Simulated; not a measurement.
Input

```
crystal:
  lattice:
    - [4.22763549, 0.0, 0.0]
    - [-2.11381775, 3.66123973, 0.0]
    - [0.0, 0.0, 18.05113059]
  atoms:
    - { symbol: Ba, position: [0.0, 0.0, 0.0] }
    - { symbol: Ba, position: [0.0, 0.0, 0.5] }
    - { symbol: Cd, position: [0.66666667, 0.33333333, 0.82453344] }
    - { symbol: Cd, position: [0.33333333, 0.66666667, 0.17546656] }
    - { symbol: Cd, position: [0.33333333, 0.66666667, 0.32453344] }
    - { symbol: Cd, position: [0.66666667, 0.33333333, 0.67546656] }
    - { symbol: As, position: [0.66666667, 0.33333333, 0.38452144] }
    - { symbol: As, position: [0.33333333, 0.66666667, 0.61547856] }
    - { symbol: As, position: [0.33333333, 0.66666667, 0.88452144] }
    - { symbol: As, position: [0.66666667, 0.33333333, 0.11547856] }
kpoints:
  mp_grid: { grid: [6, 6, 2] }
hamiltonian:
  xc: pbesol
scf:
  occupations: { method: fermi_dirac, width: 0.03 }
relax:
  f_tol: 0.01
  cell: {}
  max_steps: 120
output:
  write_density: true
  write_potential: true
  elf: true
  volumetric_format: npy
```

Run with:

```sh
dft run input.yaml --threads 4 --pin off --max-ram 4608MiB --backend cpu --events-out ev --progress --plain --runs-dir out
```

Below, planes, directions and counts refer to the conventional cell (a = 4.45 Å, b = 4.45 Å, c = 17.08 Å, α = 90.00°, β = 90.00°, γ = 120.00°).

The fields are those of the relaxed geometry.

Space group P6₃/mmc; a cell that goes back to a database of computed crystals (as listed there, or changed since), not necessarily the ambient phase; started from the CaGa2P2-194 prototype, which need not be the ambient phase.

Computed with DFT, PBEsol, plane waves, PAW.

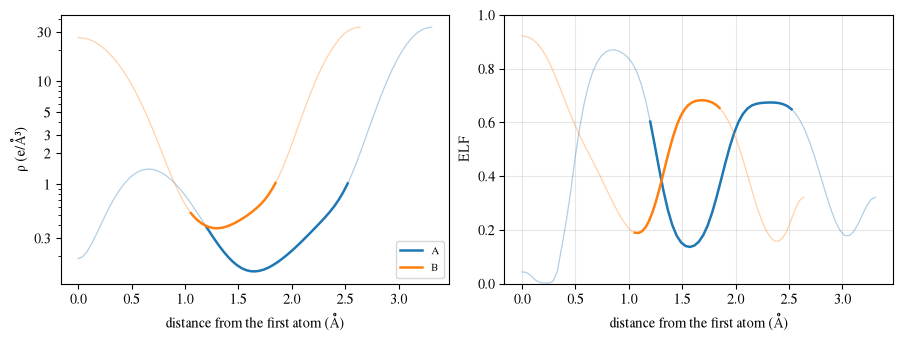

BaCd₂As₂. Valence electron density and electron localisation function along straight lines between neighbouring atoms. Thin, pale parts lie inside the atomic spheres.

In a PAW calculation such maps are meaningful between the atoms, not at the nuclei.

Question: Which curve belongs to which contact (Ba–As and Cd–As)? The first atom named is at distance zero.

Answer: Curve A: Ba–As (3.31 Å): ρ is about 0.14 e/Å³ halfway; the ELF is about 0.15 at the midpoint: no localised pair shows between them. Curve B: Cd–As (2.64 Å): ρ at the midpoint is about 0.37 e/Å³; the ELF is about 0.40 at the midpoint.

Time and hardware: the PBEsol relaxation behind this (10 atoms in its input) took 64 s of wall time on 4 threads of Intel Xeon at 2.7 GHz, with a peak memory of 1.1 GiB. The host was shared with other jobs. The program was a development build.
